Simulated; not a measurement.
**Two runs on Al2O3**

System: Al2O3 (5 atoms in the cell).
Method of run A: DFT PBE, scalar-relativistic, plane waves, PAW, spin-polarised.

The structure was made by a generator, so it may or may not be a known phase. Text and figures count atoms from 1; the logs count them from 0 in places.

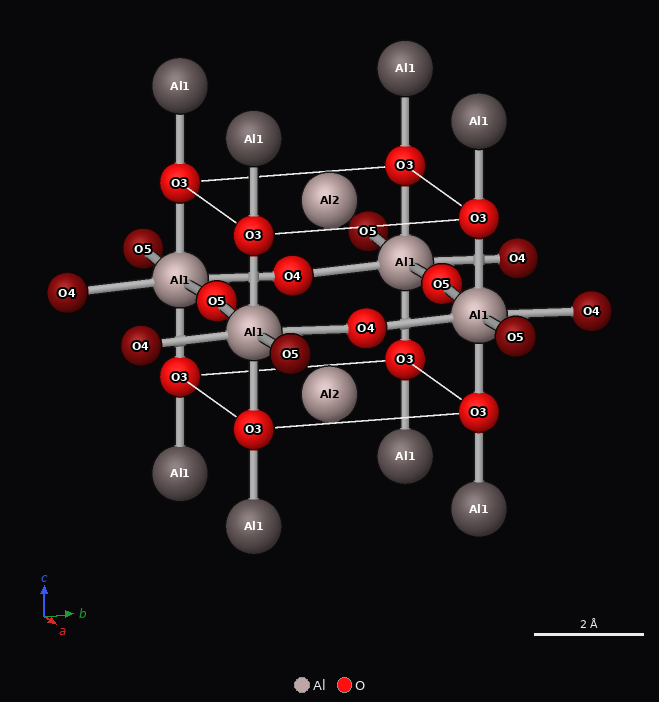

Figure 1. The structure as given in the input (ball-and-stick view of the cell of the calculation, seen slightly off an axis; neighbours outside the cell are drawn fainter; atoms are numbered from 1 in the order of the input). An atom can appear more than once, as a periodic image.

### Input, run A
```yaml
crystal:
  lattice:
    - [4.35772056, 0.0, 0.0]
    - [0.0, 4.35772056, 0.0]
    - [0.0, 0.0, 3.66678966]
  atoms:
    - { symbol: Al, position: [0.0, 0.0, 0.5] }
    - { symbol: Al, position: [0.5, 0.5, 0.0] }
    - { symbol: O, position: [0.0, 0.0, 0.0], spin: 1.0 }
    - { symbol: O, position: [0.0, 0.5, 0.4759434], spin: 1.0 }
    - { symbol: O, position: [0.5, 0.0, 0.5240566], spin: 1.0 }
basis:
  ecutwfc: 420
kpoints:
  mp_grid: { grid: [4, 4, 6] }
hamiltonian:
  xc: pbe
scf:
  occupations: { method: gaussian, width: 0.1 }
  lower_state_search: "off"
output:
  forces: true
  stress: true
  eigenvalues: true
  populations: true
magnetization:
  spin_polarized: true
```

Launched with:
```bash
dft run input.yaml --threads 1 --pin off --max-ram 2560MiB --backend cpu --events-out ev --progress --plain --runs-dir out
```

Hardware: 1 thread of Intel Xeon @ 2.50GHz (Skylake/Cascade Lake), 189 GiB of memory available, shared host.

### Output, shortened to warnings, some set-up lines, iterations and results (run A)
```
WARN: the starting moments were not kept: the SCF closed with an absolute magnetisation of 4.2e-5 μB, where they sum to 3 μB in size (3 sites). That is at most 0.1 of that sum. Measured as dr2_m measures the in/out step, that magnetisation stands 1.0e-9 eV from none, at or under the dr2_threshold of 1.0e-7 eV: it is no larger than a step whose dr2_m would equal this threshold. The system may hold …
Basis set: ecut = 420 eV, 1373 PW (Γ), exchange–correlation on 60×60×50 points (8 copies of the dense FFT grid, shifted against one another)
Symmetry: 8 space group operations
k-points: 24 of 96 (time reversal used)
Initial density: superposition of atomic densities (chi_scale 0.1, normalization cell, long waves kept (reshape's long-wave potential 0.05 eV rms))
[...]
SCF iter   1: F=—  HF=-2777.441976 eV  |F-HF|=—  |Δ(HF+E_count)|=         —  Δρ=9.71e-2 (↑3.07e-2 ↓9.71e-2)  dr2=1.02e1  dr2_m=1.83e0  M=0.051 μB ∫|m|=0.773 μB  β_m=0.30  …
SCF iter   2: F=—  HF=-2776.159956 eV  |F-HF|=—  |Δ(HF+E_count)|=    1.28e0  Δρ=5.26e-2 (↑3.26e-2 ↓5.26e-2)  dr2=3.01e0  dr2_m=8.83e-1  M=0.146 μB ∫|m|=0.695 μB  β_m=0.30  …
SCF iter   3: F=—  HF=-2775.796142 eV  |F-HF|=—  |Δ(HF+E_count)|=   3.64e-1  Δρ=3.33e-2 (↑3.33e-2 ↓2.26e-2)  dr2=5.13e-1  dr2_m=3.55e-1  M=0.369 μB ∫|m|=0.725 μB  β_m=0.30  …
SCF iter   4: F=—  HF=-2775.758064 eV  |F-HF|=—  |Δ(HF+E_count)|=   3.81e-2  Δρ=2.16e-2 (↑1.84e-2 ↓2.16e-2)  dr2=2.85e-1  dr2_m=2.24e-1  M=0.286 μB ∫|m|=0.618 μB  β_m=0.30  …
SCF iter   5: F=—  HF=-2775.742381 eV  |F-HF|=—  |Δ(HF+E_count)|=   1.57e-2  Δρ=1.47e-2 (↑1.24e-2 ↓1.47e-2)  dr2=2.23e-2  dr2_m=1.13e-1  M=0.319 μB ∫|m|=0.599 μB  β_m=0.30  …
[... 10 lines ...]
SCF iter  16: F=—  HF=-2775.802936 eV  |F-HF|=—  |Δ(HF+E_count)|=   8.43e-6  Δρ=1.08e-5 (↑1.02e-5 ↓1.08e-5)  dr2=2.98e-7  dr2_m=2.80e-8  M=0.003 μB ∫|m|=0.004 μB  β_m=1.00  …
SCF iter  17: F=-2775.802936 eV  HF=-2775.802936 eV  |F-HF|=2.10e-8  |Δ(HF+E_count)|=   1.35e-7  Δρ=3.85e-6 (↑3.85e-6 ↓2.49e-6)  dr2=3.44e-8  dr2_m=2.86e-9  M=0.001 μB …
SCF iter  18: F=-2775.802936 eV  HF=-2775.802936 eV  |F-HF|=5.66e-10  |Δ(HF+E_count)|=   1.53e-8  Δρ=7.96e-7 (↑6.86e-7 ↓7.96e-7)  dr2=1.23e-9  dr2_m=1.54e-10  M=0.000 μB …
SCF iter  19: F=-2775.802936 eV  HF=-2775.802936 eV  |F-HF|=2.00e-11  |Δ(HF+E_count)|=  9.84e-10  Δρ=1.54e-7 (↑1.35e-7 ↓1.54e-7)  dr2=3.63e-11  dr2_m=6.66e-12  M=0.000 μB …
SCF 1 converged in 19 iterations: F = -2775.802936 eV  dr2 = 3.63e-11
SCF converged after 19 iterations
Magnetization: 0.0000 μB (12.0000 up, 12.0000 down)
Absolute magnetization: 0.0000 μB (∫|ρ↑−ρ↓|, with the PAW one-centre terms)
Spin contamination: 0.0000 ħ² per cell (⟨S²⟩ above its minimum at these occupations)
Per-site moments (μB) at R_I (Å): [(-2.0687265896868957e-7, 0.756275367375), (5.195496630030823e-7, 1.1515401667955942), (2.2472534386501153e-5, 0.756275367375), (4.865439865093444e-6, 0.8995161187441314), (4.865439865091526e-6, 0.8995161187441314)]
Free energy (F): -2775.802936 eV
Harris-Foulkes:  -2775.802936 eV  (|F-HF|=2.00e-11)
Internal energy: -2775.791748 eV  (E = F + TS)
E sigma→0 (E₀):  -2775.797342 eV
Entropy (-TS):   -0.011188 eV (-2.238 meV/atom)
Fermi energy:    3.552129 eV
--- Per-component energies (eV) ---
  E_band       = -52.223182
  E_kinetic    = 552.825429
  E_local      = -1268.496877  (includes V_loc(G=0)·N_el)
  E_nonlocal   = 160.168471
  E_hartree    = 472.361112
  E_xc         = -294.105373
  E_vxc        = -331.582715  (∫ρ·V_xc dr)
  E_paw        = -1404.596510  (= ΣΔE_a)
  E_vpaw       = -109.866765  (= ΣTr[D̂ρ^β])
  E_aug_tail   = 0.007062  (compensation charges beyond the density's cutoff)
  E_ewald      = -993.955062
  E_smearing   = -0.011188  (= −TS)
  E_closure    = -0.000000  (closes the sum)
  Σ components = -2775.802936   (vs F -2775.802936, Δ=0.00e0)
--- Forces (eV/Å), atoms counted from 1 ---
  atom   1  Al    -0.00000000     0.00000000     0.00000000
  atom   2  Al     0.00000000     0.00000000     0.00000000
  atom   3  O     -0.00000000     0.00000000     0.00000000
  atom   4  O      0.00000000     0.00000000    -0.07153443
  atom   5  O     -0.00000000     0.00000000     0.07153443
  max |Σ_I F_I| component: 2.78e-17 eV/Å
--- Stress (GPa, compression-positive) ---
      -30.268762       0.000000       0.000000
        0.000000     -30.268762       0.000000
        0.000000       0.000000     -23.278536
  P = ⅓ Tr σ = -27.9387 GPa (-279.387 kbar)
--- Löwdin populations: 5 sites ---
  site symbol       q [e]    m [muB]
     0     Al      1.8556    -0.0000
     1     Al      1.9800     0.0000
     2      O      6.7335     0.0000
     3      O      6.6306     0.0000
     4      O      6.6306     0.0000
  spilling = 0.007070 (of n_electrons = 24.000000)
```

For run B the input was changed thus:
```diff
-    - { symbol: O, position: [0.0, 0.0, 0.0], spin: 1.0 }
-    - { symbol: O, position: [0.0, 0.5, 0.4759434], spin: 1.0 }
-    - { symbol: O, position: [0.5, 0.0, 0.5240566], spin: 1.0 }
+    - { symbol: O, position: [0.0, 0.0, 0.0] }
+    - { symbol: O, position: [0.0, 0.5, 0.4759434] }
+    - { symbol: O, position: [0.5, 0.0, 0.5240566] }
-  populations: true
-magnetization:
-  spin_polarized: true
```

Predict how the results change.

The energy is the same within 0.01 meV per atom. The SCF takes 7 iterations against 19. On the same kind of shared host run B took about 0.17 times as long. The two runs start from different initial densities, which also moves the count.

### Output, shortened to warnings, some set-up lines, iterations and results (run B)
```
Basis set: ecut = 420 eV, 1373 PW (Γ), exchange–correlation on 60×60×50 points (8 copies of the dense FFT grid, shifted against one another)
Symmetry: 8 space group operations
k-points: 24 of 96 (time reversal used)
Initial density: superposition of atomic densities (neutral atoms: chi_scale 0, normalization atom), corrected by the library's trained network
[...]
SCF iter   1: F=—  HF=-2775.835455 eV  |F-HF|=—  |Δ(HF+E_count)|=         —  Δρ=1.40e-2  dr2=2.20e-1  ethr=1.77e-3  ⟨swp⟩=5.9  Hψ=2240  notcnv=0
SCF iter   2: F=—  HF=-2775.812638 eV  |F-HF|=—  |Δ(HF+E_count)|=   2.28e-2  Δρ=5.50e-3  dr2=5.35e-2  ethr=9.16e-4  ⟨swp⟩=1.0  Hψ=600  notcnv=0
SCF iter   3: F=—  HF=-2775.803800 eV  |F-HF|=—  |Δ(HF+E_count)|=   8.84e-3  Δρ=1.51e-3  dr2=4.25e-3  ethr=2.23e-4  ⟨swp⟩=1.0  Hψ=392  notcnv=0
SCF iter   4: F=—  HF=-2775.802661 eV  |F-HF|=—  |Δ(HF+E_count)|=   1.14e-3  Δρ=3.66e-4  dr2=1.25e-4  ethr=1.77e-5  ⟨swp⟩=1.8  Hψ=513  notcnv=0
SCF iter   5: F=—  HF=-2775.802640 eV  |F-HF|=—  |Δ(HF+E_count)|=   2.10e-5  Δρ=1.08e-4  dr2=1.13e-5  ethr=5.22e-7  ⟨swp⟩=2.8  Hψ=711  notcnv=0
SCF iter   6: F=—  HF=-2775.802936 eV  |F-HF|=—  |Δ(HF+E_count)|=   2.96e-4  Δρ=3.59e-5  dr2=8.62e-7  ethr=4.72e-8  ⟨swp⟩=2.1  Hψ=638  notcnv=0
SCF iter   7: F=-2775.802936 eV  HF=-2775.802936 eV  |F-HF|=6.69e-9  |Δ(HF+E_count)|=   3.09e-8  Δρ=6.93e-6  dr2=5.35e-8  ethr=4.17e-10  ⟨swp⟩=7.1  Hψ=1915  notcnv=0
SCF 1 converged in 7 iterations: F = -2775.802936 eV  dr2 = 5.35e-8
SCF converged after 7 iterations
Free energy (F): -2775.802936 eV
Harris-Foulkes:  -2775.802936 eV  (|F-HF|=6.69e-9)
Internal energy: -2775.791748 eV  (E = F + TS)
E sigma→0 (E₀):  -2775.797342 eV
Entropy (-TS):   -0.011189 eV (-2.238 meV/atom)
Fermi energy:    3.552092 eV
--- Per-component energies (eV) ---
  E_band       = -52.223681
  E_kinetic    = 552.825816
  E_local      = -1268.498476  (includes V_loc(G=0)·N_el)
  E_nonlocal   = 160.168747
  E_hartree    = 472.362266
  E_xc         = -294.105424
  E_vxc        = -331.582777  (∫ρ·V_xc dr)
  E_paw        = -1404.596677  (= ΣΔE_a)
  E_vpaw       = -109.866900  (= ΣTr[D̂ρ^β])
  E_aug_tail   = 0.007062  (compensation charges beyond the density's cutoff)
  E_ewald      = -993.955062
  E_smearing   = -0.011189  (= −TS)
  E_closure    = 0.000000  (closes the sum)
  Σ components = -2775.802936   (vs F -2775.802936, Δ=0.00e0)
--- Forces (eV/Å), atoms counted from 1 ---
  atom   1  Al    -0.00000000     0.00000000     0.00000000
  atom   2  Al     0.00000000     0.00000000     0.00000000
  atom   3  O     -0.00000000     0.00000000     0.00000000
  atom   4  O      0.00000000     0.00000000    -0.07155781
  atom   5  O     -0.00000000     0.00000000     0.07155781
  max |Σ_I F_I| component: 1.39e-17 eV/Å
--- Stress (GPa, compression-positive) ---
      -30.268920       0.000000       0.000000
        0.000000     -30.268920       0.000000
        0.000000       0.000000     -23.278887
  P = ⅓ Tr σ = -27.9389 GPa (-279.389 kbar)
```

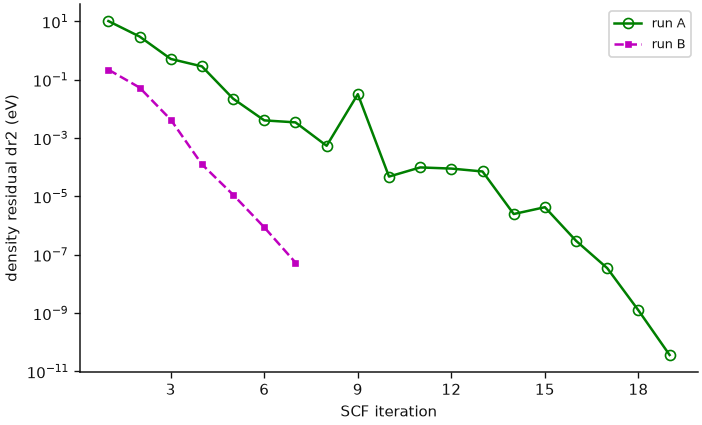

Figure 2. Convergence of the two runs: density residual dr2 against the SCF iteration. Run A takes 19 iterations in all, and run B takes 7.

### The two runs side by side

```tsv
quantity	run A	run B
outcome	converged	converged
free energy per atom (eV)	−555.1606	−555.1606
energy per atom, smearing taken to zero (eV)	−555.1595	−555.1595
gap on the mesh (eV)	0.00	0.00
net moment of the cell (μB)	0.00	–
absolute moment of the cell (μB)	0.00	–
pressure (GPa)	−27.94	−27.94
largest force (eV/Å)	0.072	0.072
SCF iterations	19	7
irreducible k-points	24	24
plane waves at Γ	1373	1373
wall time (shared host)	23 s	4.1 s
```

For both runs: The cell is under a tension of 28 GPa at this level, so it is not at its volume of zero pressure. For run A: Warnings: starting moments were lost or changed.
